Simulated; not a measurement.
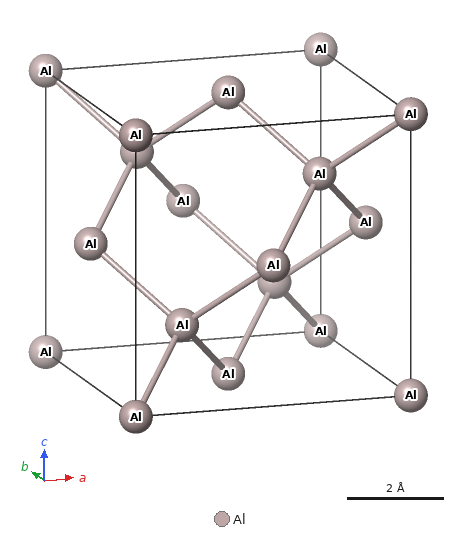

Reference structure: solid Al (a generated structure, set up in Fd-3m). A ball-and-stick model of the conventional cell (4 times the calculation's cell), seen slightly off an axis. Lengths and directions refer to the drawn axes.

The calculation used DFT, r2SCAN, PAW with the program's default frozen-core files, scalar-relativistic. Set-up: plane-wave cutoff 500 eV; k-point mesh 9 × 9 × 9; occupations fermi dirac; smearing width 0.08 eV; no spin polarisation.

Now this is done to it. All lengths are scaled by +1.3 % (volume +4.0 %), the atoms keeping their fractional coordinates. No relaxation follows.

**What is the effect?**

Among the bonded contacts that change: Al–Al 2.618 → 2.653 Å. The space group stays Fd-3m (No. 227). It costs 8.1 meV per atom. Pressure: −0.4 GPa before, −1.8 GPa after. All forces vanish by symmetry.

Timing: of two timed runs behind this (inputs of 2 atoms), the shorter took 2.9 s of wall time and the longer 3.5 s, on one thread (processor not recorded). The program was a development build.
